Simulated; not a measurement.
Run report: Ru, geometry relaxation

- system: Ru (1 atom in the cell)
- method: DFT, PBE, PAW with the program's default frozen-core files, scalar-relativistic, no spin polarisation

The structure was built on a prototype by a generator; it need not be a known phase. It belongs to a series of runs on one base structure; here: bcc relaxed, PAW files. Figures and captions count atoms from 1; the log counts them from 0 in places.

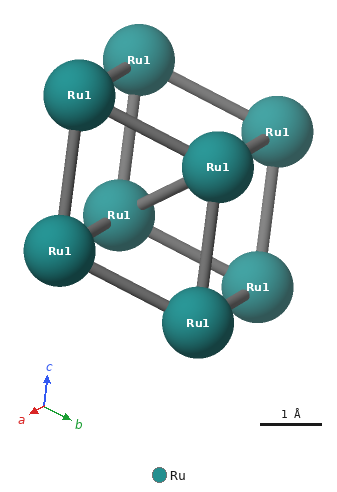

**Figure 1.** The starting structure (ball-and-stick view of the cell of the calculation, seen slightly off an axis; atoms are numbered from 1 in the order of the input).

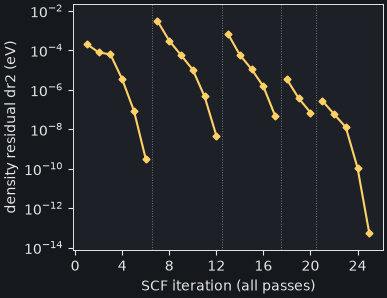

**Figure 2.** Convergence of the self-consistent field: density residual dr2 against the SCF iteration. The dotted lines part the SCF passes of the relaxation: geometry steps, rejected trials and re-solves on a re-selected basis. The 5 passes take 3 to 6 iterations each, 25 in all.

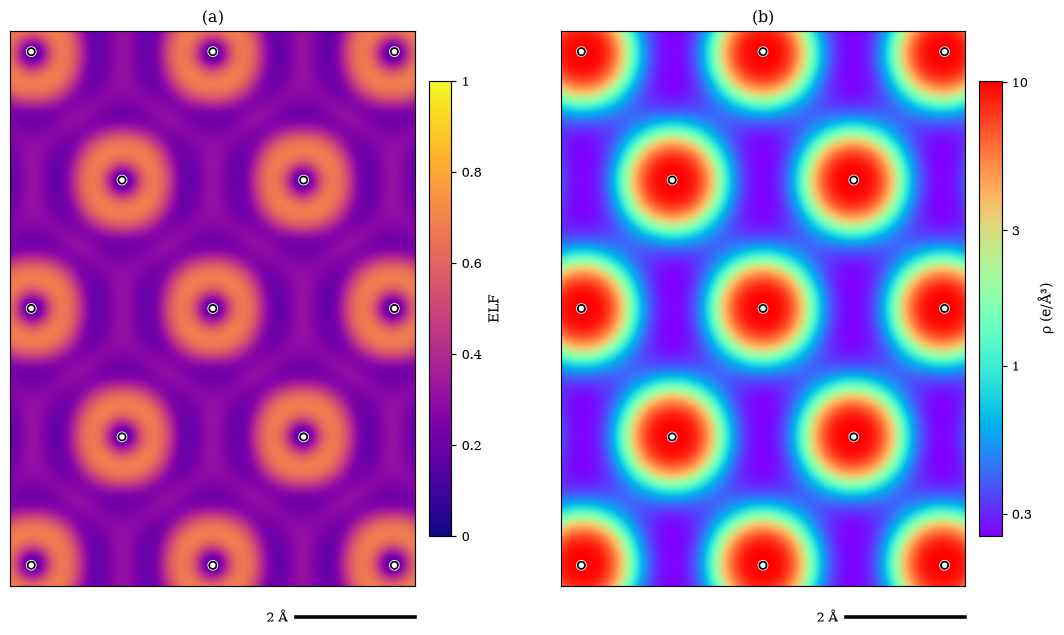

**Figure 3.** (a) electron localisation function; (b) valence charge density (pseudo) on the (011) plane of the conventional cell. Circles mark the nuclei in the plane (Ru). The section cuts through Ru sites. Ru–Ru (2.64 Å): ρ at the midpoint is about 0.41 e/Å³; the ELF is about 0.30 at the midpoint; no localised pair between them. Away from the nuclei the density in this plane falls to 0.25 e/Å³ at its lowest. The strong features right at Ru lie inside the PAW spheres (semicore, d or f shells) and say nothing about bonding. The fields are those of the smooth PAW valence density.

The input that produced these results follows, with the program's output.

## Input file
```yaml
crystal:
  lattice:
    - [-1.5098609582, 1.5098609582, 1.5098609582]
    - [1.5098609582, -1.5098609582, 1.5098609582]
    - [1.5098609582, 1.5098609582, -1.5098609582]
  atoms:
    - { symbol: Ru, position: [0.0, 0.0, 0.0] }
kpoints:
  mp_grid: { grid: [19, 19, 19] }
scf:
  occupations: { method: fermi_dirac, width: 0.05 }
hamiltonian:
  xc: pbe
  pseudopotentials: { kind: paw }
output:
  forces: true
  stress: true
  write_density: true
  write_potential: true
  elf: true
  volumetric_format: npy
relax:
  f_tol: 0.005
  max_steps: 40
  cell: {}
```

Run as:
```bash
dft run input.yaml --threads 1 --pin off --max-ram 3072MiB --backend cpu --events-out ev --progress --plain --runs-dir out
```

## The program's output
```
Engine: dft, aarch64-unknown-linux-gnu
Pseudopotentials: kind: paw
Pseudopotential: Ru, paw, valence charge 16, recommended cutoff 420 eV (normal), Ru.paw
Functional definition: PBE
  parameter kappa = 0.804
  parameter beta = 0.06672455060314922
  exchange = pbe_x(kappa = kappa, mu = beta*pi^2/3)
  correlation = pbe_c(beta = beta)
Crystal: 1 atoms, lattice volume = 13.768 Å³
Basis set: ecut = 420 eV, 249 PW (Γ), exchange–correlation on 36×36×36 points (8 copies of the dense FFT grid, shifted against one another)
Bands: 12, of which v1, the nominal top of the filled ones, is band 8 counted from 1 (7 counted from 0)
Symmetry: 48 space group operations
Space group: Im-3m (ITA 229), of the structure as read, at distance tolerance 2.4e-5 Å
k-points: 220 of 6859
Non-local potential: Ru, projectors of the file, l = 0: 3, l = 1: 2, l = 2: 2, l = 3: 1
PAW form: soft (Blöchl's): semilocal exchange-correlation on the pseudo side does not see the compensation charge
PAW one-centre angular grid: Ru, 590 points (default); XC on 64 Gauss nodes
Initial density: superposition of atomic densities (neutral atoms: chi_scale 0, normalization atom), corrected by the library's trained network
Initial wavefunctions: pseudopotential atomic-orbital guess
Functional: x = pbe(κ = 0.804, μ = 0.2195149727645171), c = pbe(β = 0.06672455060314922)
SCF iter   1: F=—  HF=-5878.054207 eV  |F-HF|=—  |Δ(HF+E_count)|=         —  Δρ=3.07e-3  dr2=2.03e-4  ethr=1.77e-3  ⟨swp⟩=5.1  Hψ=14664  notcnv=0
preconditioner: auto → none  [metal: Δε(μ)=0.005 eV  Ē_g=11.203 eV  σ=0.050 eV  W_gap=0.03  n_scr=0 (ndim 8)  ℏωp=28.3 eV  f_vac=0.000  D(μ)=1.99/eV (n_scr^D=42)]
SCF iter   2: F=—  HF=-5878.054056 eV  |F-HF|=—  |Δ(HF+E_count)|=   1.51e-4  Δρ=1.65e-3  dr2=7.71e-5  ethr=1.27e-6  ⟨swp⟩=2.0  Hψ=6102  notcnv=0
SCF iter   3: F=—  HF=-5878.054210 eV  |F-HF|=—  |Δ(HF+E_count)|=   1.54e-4  Δρ=7.19e-4  dr2=6.14e-5  ethr=4.82e-7  ⟨swp⟩=2.2  Hψ=4251  notcnv=0
SCF iter   4: F=—  HF=-5878.054193 eV  |F-HF|=—  |Δ(HF+E_count)|=   1.66e-5  Δρ=1.61e-4  dr2=3.38e-6  ethr=3.84e-7  ⟨swp⟩=2.4  Hψ=3818  notcnv=0
iter 5 did not close the SCF: its close was put off for the readings that it lacked (scf_convergence_deferred on its scf_iter line)
SCF iter   5: F=-5878.054192 eV  HF=-5878.054192 eV  |F-HF|=4.65e-8  |Δ(HF+E_count)|=   1.03e-6  Δρ=2.80e-5  dr2=8.36e-8  ethr=2.11e-8  ⟨swp⟩=2.4  Hψ=3921  notcnv=0
SCF iter   6: F=-5878.054192 eV  HF=-5878.054192 eV  |F-HF|=2.40e-10  |Δ(HF+E_count)|=   1.80e-8  Δρ=2.02e-6  dr2=3.11e-10  ethr=5.23e-10  ⟨swp⟩=5.1  Hψ=14378  notcnv=0
SCF 1 converged in 6 iterations: F = -5878.054192 eV  dr2 = 3.11e-10
  greatest PAW one-centre occupation: 0.998 electrons in one spin orbital (limit 2), on the Ru atom at site 0 (counted from 0), in its partial waves of l = 0
relax step   1: F+E_penalty+E_count = -5878.05419241 eV  Δ(F+E_penalty+E_count) = +0.000e0 eV  max|allowed force component| = 0.000e0 eV/Å  Δτ_max = 0.0000 Å  P = +10.085 GPa  Ω = 13.768 Å³  (6 SCF iters, dr2 threshold 1.00e-7 eV, accepted)
Crystal: 1 atoms, lattice volume = 14.688 Å³
Basis set: ecut = 420 eV, 321 PW (Γ), exchange–correlation on 36×36×36 points (8 copies of the dense FFT grid, shifted against one another)
Initial density: handed on by an earlier stage of this run
Initial wavefunctions: those handed on with the density
iter 1 solved again at ethr=1.86e-5 eV; its pass at ethr=3.10e-3 eV (dr2=2.97e-3 eV) is discarded
SCF iter   1: F=—  HF=-5878.056706 eV  |F-HF|=—  |Δ(HF+E_count)|=         —  Δρ=4.86e-3  dr2=3.01e-3  ethr=1.86e-5  ⟨swp⟩=2.0  Hψ=19421  notcnv=0
preconditioner: auto → none  [metal: Δε(μ)=0.005 eV  Ē_g=10.574 eV  σ=0.050 eV  W_gap=0.03  n_scr=0 (ndim 8)  ℏωp=27.4 eV  f_vac=0.000  D(μ)=2.21/eV (n_scr^D=42)]
SCF iter   2: F=—  HF=-5878.056154 eV  |F-HF|=—  |Δ(HF+E_count)|=   5.51e-4  Δρ=2.32e-3  dr2=3.01e-4  ethr=1.86e-5  ⟨swp⟩=2.2  Hψ=3902  notcnv=0
SCF iter   3: F=—  HF=-5878.056138 eV  |F-HF|=—  |Δ(HF+E_count)|=   1.61e-5  Δρ=9.80e-4  dr2=5.63e-5  ethr=1.88e-6  ⟨swp⟩=2.7  Hψ=4579  notcnv=0
SCF iter   4: F=—  HF=-5878.056148 eV  |F-HF|=—  |Δ(HF+E_count)|=   9.36e-6  Δρ=4.24e-4  dr2=1.02e-5  ethr=3.52e-7  ⟨swp⟩=1.0  Hψ=2640  notcnv=0
SCF iter   5: F=—  HF=-5878.056150 eV  |F-HF|=—  |Δ(HF+E_count)|=   2.22e-6  Δρ=8.96e-5  dr2=4.51e-7  ethr=6.38e-8  ⟨swp⟩=1.0  Hψ=2652  notcnv=0
SCF iter   6: F=-5878.056150 eV  HF=-5878.056150 eV  |F-HF|=1.84e-9  |Δ(HF+E_count)|=   1.39e-7  Δρ=9.31e-6  dr2=4.72e-9  ethr=6.25e-10  ⟨swp⟩=6.9  Hψ=13278  notcnv=0
SCF 2 converged in 6 iterations: F = -5878.056150 eV  dr2 = 4.72e-9
relax step   2: F+E_penalty+E_count = -5878.05615009 eV  Δ(F+E_penalty+E_count) = -1.958e-3 eV  max|allowed force component| = 0.000e0 eV/Å  Δτ_max = 0.0000 Å  P = -8.114 GPa  Ω = 14.688 Å³  energy of the carried Pulay correction = -4.372e-4 eV  (6 SCF iters, dr2 threshold 1.00e-7 eV, accepted)
Crystal: 1 atoms, lattice volume = 14.263 Å³
iter 1 solved again at ethr=4.94e-6 eV; its pass at ethr=3.10e-3 eV (dr2=7.91e-4 eV) is discarded
SCF iter   1: F=—  HF=-5878.068268 eV  |F-HF|=—  |Δ(HF+E_count)|=         —  Δρ=2.29e-3  dr2=6.49e-4  ethr=4.94e-6  ⟨swp⟩=2.0  Hψ=18301  notcnv=0
preconditioner: auto → none  [metal: Δε(μ)=0.014 eV  Ē_g=10.845 eV  σ=0.050 eV  W_gap=0.07  n_scr=0 (ndim 8)  ℏωp=27.8 eV  f_vac=0.000  D(μ)=2.09/eV (n_scr^D=42)]
SCF iter   2: F=—  HF=-5878.068134 eV  |F-HF|=—  |Δ(HF+E_count)|=   1.35e-4  Δρ=1.05e-3  dr2=5.78e-5  ethr=4.06e-6  ⟨swp⟩=2.2  Hψ=3684  notcnv=0
SCF iter   3: F=—  HF=-5878.068126 eV  |F-HF|=—  |Δ(HF+E_count)|=   8.06e-6  Δρ=4.45e-4  dr2=1.08e-5  ethr=3.61e-7  ⟨swp⟩=2.8  Hψ=4582  notcnv=0
SCF iter   4: F=—  HF=-5878.068128 eV  |F-HF|=—  |Δ(HF+E_count)|=   1.98e-6  Δρ=1.67e-4  dr2=1.45e-6  ethr=6.75e-8  ⟨swp⟩=1.0  Hψ=2640  notcnv=0
SCF iter   5: F=-5878.068128 eV  HF=-5878.068128 eV  |F-HF|=1.08e-8  |Δ(HF+E_count)|=   3.17e-7  Δρ=2.98e-5  dr2=4.68e-8  ethr=6.25e-10  ⟨swp⟩=6.0  Hψ=14375  notcnv=0
SCF 3 converged in 5 iterations: F = -5878.068128 eV  dr2 = 4.68e-8
relax step   3: F+E_penalty+E_count = -5878.06812799 eV  Δ(F+E_penalty+E_count) = -1.198e-2 eV  max|allowed force component| = 0.000e0 eV/Å  Δτ_max = 0.0000 Å  P = -0.551 GPa  Ω = 14.263 Å³  energy of the carried Pulay correction = -2.388e-4 eV  (5 SCF iters, dr2 threshold 1.00e-7 eV, accepted)
Crystal: 1 atoms, lattice volume = 14.234 Å³
iter 1 solved again at ethr=1.83e-8 eV; its pass at ethr=3.10e-3 eV (dr2=2.93e-6 eV) is discarded
SCF iter   1: F=—  HF=-5878.068194 eV  |F-HF|=—  |Δ(HF+E_count)|=         —  Δρ=1.74e-4  dr2=3.31e-6  ethr=1.83e-8  ⟨swp⟩=2.0  Hψ=17552  notcnv=0
preconditioner: auto → none  [metal: Δε(μ)=0.014 eV  Ē_g=10.867 eV  σ=0.050 eV  W_gap=0.07  n_scr=0 (ndim 8)  ℏωp=27.8 eV  f_vac=0.000  D(μ)=2.09/eV (n_scr^D=42)]
SCF iter   2: F=—  HF=-5878.068190 eV  |F-HF|=—  |Δ(HF+E_count)|=   3.71e-6  Δρ=8.59e-5  dr2=3.67e-7  ethr=1.83e-8  ⟨swp⟩=2.2  Hψ=3697  notcnv=0
SCF iter   3: F=-5878.068190 eV  HF=-5878.068190 eV  |F-HF|=1.20e-8  |Δ(HF+E_count)|=   6.40e-9  Δρ=3.44e-5  dr2=6.91e-8  ethr=6.25e-10  ⟨swp⟩=7.0  Hψ=13488  notcnv=0
SCF 4 converged in 3 iterations: F = -5878.068190 eV  dr2 = 6.91e-8
relax step   4: F+E_penalty+E_count = -5878.06819025 eV  Δ(F+E_penalty+E_count) = -6.226e-5 eV  max|allowed force component| = 0.000e0 eV/Å  Δτ_max = 0.0000 Å  P = +0.006 GPa  Ω = 14.234 Å³  energy of the carried Pulay correction = -2.253e-4 eV  (3 SCF iters, dr2 threshold 1.00e-7 eV, accepted)
Initial wavefunctions: pseudopotential atomic-orbital guess (no wavefunctions were taken with the density)
iter 1 solved again at ethr=1.03e-7 eV; its pass at ethr=3.10e-3 eV (dr2=1.65e-5 eV) is discarded
SCF iter   1: F=—  HF=-5878.068385 eV  |F-HF|=—  |Δ(HF+E_count)|=         —  Δρ=1.38e-4  dr2=2.78e-7  ethr=1.03e-7  ⟨swp⟩=3.0  Hψ=22606  notcnv=0
preconditioner: auto → none  [metal: Δε(μ)=0.014 eV  Ē_g=10.866 eV  σ=0.050 eV  W_gap=0.07  n_scr=0 (ndim 8)  ℏωp=27.8 eV  f_vac=0.000  D(μ)=2.09/eV (n_scr^D=42)]
SCF iter   2: F=—  HF=-5878.068383 eV  |F-HF|=—  |Δ(HF+E_count)|=   1.72e-6  Δρ=6.86e-5  dr2=5.80e-8  ethr=1.74e-9  ⟨swp⟩=2.7  Hψ=4324  notcnv=0
SCF iter   3: F=—  HF=-5878.068384 eV  |F-HF|=—  |Δ(HF+E_count)|=   5.70e-7  Δρ=1.71e-5  dr2=1.26e-8  ethr=3.62e-10  ⟨swp⟩=2.4  Hψ=3558  notcnv=0
SCF iter   4: F=—  HF=-5878.068384 eV  |F-HF|=—  |Δ(HF+E_count)|=   2.79e-8  Δρ=1.53e-6  dr2=1.09e-10  ethr=7.88e-11  ⟨swp⟩=2.8  Hψ=4358  notcnv=0
SCF iter   5: F=-5878.068384 eV  HF=-5878.068384 eV  |F-HF|=0.00e0  |Δ(HF+E_count)|=  1.82e-12  Δρ=5.52e-8  dr2=5.22e-14  ethr=1.00e-12  ⟨swp⟩=5.0  Hψ=10622  notcnv=0
SCF 5 converged in 5 iterations: F = -5878.068384 eV  dr2 = 5.22e-14
relax step   5: F+E_penalty+E_count = -5878.06838374 eV  Δ(F+E_penalty+E_count) = -1.935e-4 eV  max|allowed force component| = 0.000e0 eV/Å  Δτ_max = 0.0000 Å  P = -0.017 GPa  Ω = 14.234 Å³  stress off target by 1.70e-2 GPa  SCF on the basis re-selected at this cell (its energy is not comparable with the rows above)  (5 SCF iters)
basis re-selected at this cell: Δ(F+E_penalty+E_count) = -1.935e-4 eV, ΔP = -0.023 GPa vs the last step (what re-selecting the basis moved, of the pressure what is left beyond the Pulay correction that the steps carried, after the strain that the cell walked since its last selection, with what the two solves' SCF thresholds leave and, on support functions, any second-order correction that the steps lacked; it is no measure of the basis error at this ecutwfc). This SCF's stress stands 1.70e-2 GPa from its target on what of the cell is left free (relax.cell.stress_tol is 5.00e-2 GPa) and its largest allowed force component is 0.00e0 eV/Å (relax.f_tol is 5.00e-3 eV/Å): within both
SCF converged after 5 iterations
Free energy (F): -5878.068384 eV
Harris-Foulkes:  -5878.068384 eV  (|F-HF|=0.00e0)
Internal energy: -5878.051294 eV  (E = F + TS)
E sigma→0 (E₀):  -5878.059839 eV
Entropy (-TS):   -0.017090 eV (-17.090 meV/atom)
Fermi energy:    22.359762 eV
--- Per-component energies (eV) ---
  E_band       = -70.236526
  E_kinetic    = 513.543571
  E_local      = -1308.447477  (includes V_loc(G=0)·N_el)
  E_nonlocal   = 344.030008
  E_hartree    = 420.564199
  E_xc         = -189.960918
  E_vxc        = -238.424800  (∫ρ·V_xc dr)
  E_paw        = -3461.027142  (= ΣΔE_a)
  E_vpaw       = -222.066043  (= ΣTr[D̂ρ^β])
  E_aug_tail   = -0.000187  (compensation charges beyond the density's cutoff)
  E_ewald      = -2196.753349
  E_smearing   = -0.017090  (= −TS)
  E_closure    = 0.000000  (closes the sum)
  Σ components = -5878.068384   (vs F -5878.068384, Δ=0.00e0)
--- Forces (eV/Å), atoms counted from 1 ---
  atom   1  Ru     0.00000000    -0.00000000     0.00000000
  max |Σ_I F_I| component: 3.29e-32 eV/Å
--- Stress (GPa, compression-positive) ---
       -0.017047      -0.000000       0.000000
       -0.000000      -0.017047      -0.000000
       -0.000000      -0.000000      -0.017047
  P = ⅓ Tr σ = -0.0170 GPa (-0.170 kbar)
--- Band table (eV; the first three rows and the last of 220) ---
  k-point 0: bands = ["-50.7262", "-20.1794", "-20.1794", "-20.1794", "14.4904", "19.6163", "19.6163", "19.6163", "22.2616", "22.2616", "39.2393", "39.2393"]
  k-point 1: bands = ["-50.7219", "-20.2055", "-20.1878", "-20.1794", "14.6101", "19.5616", "19.6134", "19.7184", "22.1886", "22.2650", "39.3078", "39.3699"]
  k-point 2: bands = ["-50.7095", "-20.2810", "-20.2123", "-20.1796", "14.9549", "19.4069", "19.5967", "20.0202", "22.0144", "22.2770", "39.4445", "39.6466"]
  k-point 219: bands = ["-50.4496", "-20.8363", "-20.8318", "-20.8318", "16.2905", "16.3070", "23.9898", "23.9898", "24.0670", "31.3252", "31.7376", "31.7376"]
--- Relaxed structure (4 steps of the walk, 4 accepted, 1 SCFs on fresh bases) ---
  F+E_penalty+E_count = -5878.06838374 eV   max|allowed force component| = 0.000e0 eV/Å   (the final SCF, on the basis selected at the relaxed cell)
  cell:  # Å, volume = 14.2345 Å³
    - [-1.5267235061410067, 1.5267235061410067, 1.5267235061410067]
    - [1.5267235061410067, -1.5267235061410067, 1.5267235061410067]
    - [1.5267235061410067, 1.5267235061410067, -1.5267235061410067]
  atoms:
    - { symbol: Ru, position: [0.0, 0.0, 0.0] }
```

## File rho_z.tsv
```
# z_ang	rho[e/angstrom^3]
# format = dft-planar-average/11
# lattice	-1.526723506	1.526723506	1.526723506
# lattice	1.526723506	-1.526723506	1.526723506
# lattice	1.526723506	1.526723506	-1.526723506
# sites	1
# site	44	0.000000000	0.000000000	0.000000000
0.000000	2.124205e0
0.146909	2.054610e0
0.293818	1.852449e0
0.440727	1.544170e0
0.587636	1.185845e0
0.734545	8.500244e-1
0.881454	5.938593e-1
1.028363	4.375471e-1
1.175272	3.638895e-1
1.322181	3.435884e-1
1.469090	3.638895e-1
1.615999	4.375471e-1
1.762908	5.938593e-1
1.909817	8.500244e-1
2.056727	1.185845e0
2.203636	1.544170e0
2.350545	1.852449e0
2.497454	2.054610e0
```

## File v_z.tsv
```
# z_ang	v_es[eV]	v_tot[eV]
# format = dft-planar-average/11
# xc	pbe
# density_cutoff_ev	1680
# datasets	Ru=:simpson_from_first_knot:soft
# lattice	-1.526723506	1.526723506	1.526723506
# lattice	1.526723506	-1.526723506	1.526723506
# lattice	1.526723506	1.526723506	-1.526723506
# sites	1
# site	44	0.000000000	0.000000000	0.000000000
0.000000	-5.053016e0	-2.112691e1
0.146909	-4.191449e0	-2.014188e1
0.293818	-1.727524e0	-1.730425e1
0.440727	2.010254e0	-1.295025e1
0.587636	6.537759e0	-7.614028e0
0.734545	1.124605e1	-1.999122e0
0.881454	1.544696e1	3.076947e0
1.028363	1.853156e1	6.871707e0
1.175272	2.021644e1	9.016643e0
1.322181	2.069848e1	9.659849e0
1.469090	2.021644e1	9.016643e0
1.615999	1.853156e1	6.871707e0
1.762908	1.544696e1	3.076947e0
1.909817	1.124605e1	-1.999122e0
2.056727	6.537759e0	-7.614028e0
2.203636	2.010254e0	-1.295025e1
2.350545	-1.727524e0	-1.730425e1
2.497454	-4.191449e0	-2.014188e1
```

## Trajectory as extended XYZ (Å, eV, eV/Å), 5 frames, from step=1 to step=5
```
1
Lattice="-1.5099 1.5099 1.5099 1.5099 -1.5099 1.5099 1.5099 1.5099 -1.5099" Properties=species:S:1:pos:R:3:forces:R:3 step=1 energy=-5878.05419 pressure_GPa=10.08
Ru    0.0000    0.0000    0.0000    0.0000   0.0000   0.0000
1
Lattice="-1.5428 1.5428 1.5428 1.5428 -1.5428 1.5428 1.5428 1.5428 -1.5428" Properties=species:S:1:pos:R:3:forces:R:3 step=2 energy=-5878.05615 pressure_GPa=-8.11
Ru    0.0000    0.0000    0.0000    0.0000   0.0000   0.0000
1
Lattice="-1.5277 1.5277 1.5277 1.5277 -1.5277 1.5277 1.5277 1.5277 -1.5277" Properties=species:S:1:pos:R:3:forces:R:3 step=3 energy=-5878.06813 pressure_GPa=-0.55
Ru    0.0000    0.0000    0.0000    0.0000   0.0000   0.0000
1
Lattice="-1.5267 1.5267 1.5267 1.5267 -1.5267 1.5267 1.5267 1.5267 -1.5267" Properties=species:S:1:pos:R:3:forces:R:3 step=4 energy=-5878.06819 pressure_GPa=0.01
Ru    0.0000    0.0000    0.0000    0.0000   0.0000   0.0000
1
Lattice="-1.5267 1.5267 1.5267 1.5267 -1.5267 1.5267 1.5267 1.5267 -1.5267" Properties=species:S:1:pos:R:3:forces:R:3 step=5 energy=-5878.06838 pressure_GPa=-0.02
Ru    0.0000    0.0000    0.0000    0.0000   0.0000   0.0000
```

## Key numbers

- outcome: converged
- space group (tolerance 0.01 Å): Im-3m (229)
- electrons treated: 16
- free energy: −5878.0684 eV
- Fermi energy: 22.360 eV
- pressure: −0.02 GPa
- final volume: 14.23 Å³
- largest force (length of the vector) at the end: under 0.001 eV/Å
- final cell: a = 2.644 Å, b = 2.644 Å, c = 2.644 Å, α = 109.47°, β = 109.47°, γ = 109.47°
- hardware: 1 thread of Arm Neoverse V1, 24 GiB of memory available, shared host
- wall time: 12 s
- peak memory: 0.31 GiB
